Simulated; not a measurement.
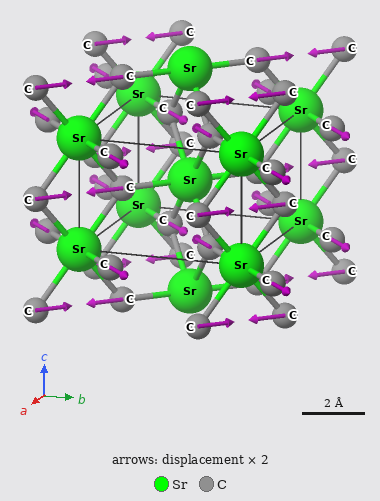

This is a relaxation of a crystal of SrC2 (built on the MgH2-136 type type). The starting structure is drawn; purple arrows show the displacements (the part carried along by the change of the cell is left out), magnified 2 times.

Style: ball-and-stick. Shown: the cell of the calculation, slightly off an axis.

Method: DFT, PBEsol, plane waves, PAW.

The input:
```yaml
crystal:
  lattice:
    - [5.57711463, 0.0, 0.0]
    - [0.0, 5.57711463, 0.0]
    - [0.0, 0.0, 3.72813551]
  atoms:
    - { symbol: Sr, position: [0.5, 0.5, 0.5] }
    - { symbol: Sr, position: [0.0, 0.0, 0.0] }
    - { symbol: C, position: [0.695572, 0.695572, 0.0] }
    - { symbol: C, position: [0.804428, 0.195572, 0.5] }
    - { symbol: C, position: [0.304428, 0.304428, 0.0] }
    - { symbol: C, position: [0.195572, 0.804428, 0.5] }
kpoints:
  mp_grid: { grid: [4, 4, 6] }
hamiltonian:
  xc: pbesol
scf:
  occupations: { method: fermi_dirac, width: 0.03 }
relax:
  f_tol: 0.01
  cell: {}
  max_steps: 120
```

Command:
```bash
dft run input.yaml --threads 2 --pin off --max-ram 20275MiB --backend cpu --events-out ev --progress --plain --runs-dir out
```

Question: Describe the change and its energy.

Answer: The energy falls by 19.943 eV per cell of the calculation in 18 accepted moves (22 points after the start). Largest force component: 0.16 eV/Å at the start, 0.00082 eV/Å at the end. The pressure goes from 5.01 to 0.01 GPa. The line search rejected the trial step at point 10 of the run, counted from 0. The SCF was repeated 3 times at an unchanged geometry on a basis and grid sized afresh for the cell, which shifted the energy by 0.522 eV per cell of the calculation at most. The largest moves relative to the cell, 0.65 Å, are those of C3, C4, C5 and C6. C4 goes along [1 −1 0]. Sr stays in place. The volume changes by +3.4 %, with a = b 5.577 → 4.630 Å (−17.0 %), c 3.728 → 5.592 Å (+50.0 %). Near-neighbour distances that change, for instance: C3–C5 3.085 → 1.257 Å, Sr1–C4 4.235 → 3.334 Å, Sr1–C3 2.420 → 2.866 Å, Sr1–C4 (another image) 2.401 → 2.645 Å. New near contacts form: C3–C5 (3.09 → 1.26 Å), C4–C6 (3.09 → 1.26 Å). Among the angles between lasting bonds that change: C3–Sr1–C3 100.8° → 154.7°, Sr1–C3–Sr1 100.8° → 154.7°, Sr1–C3–Sr2 129.6° → 102.7°. The space group stays P4_2/mnm (No. 136). The run took 27 s on 2 threads of AMD EPYC 7R13 Processor (Zen 3), with other jobs on the host, peak memory 0.42 GiB.
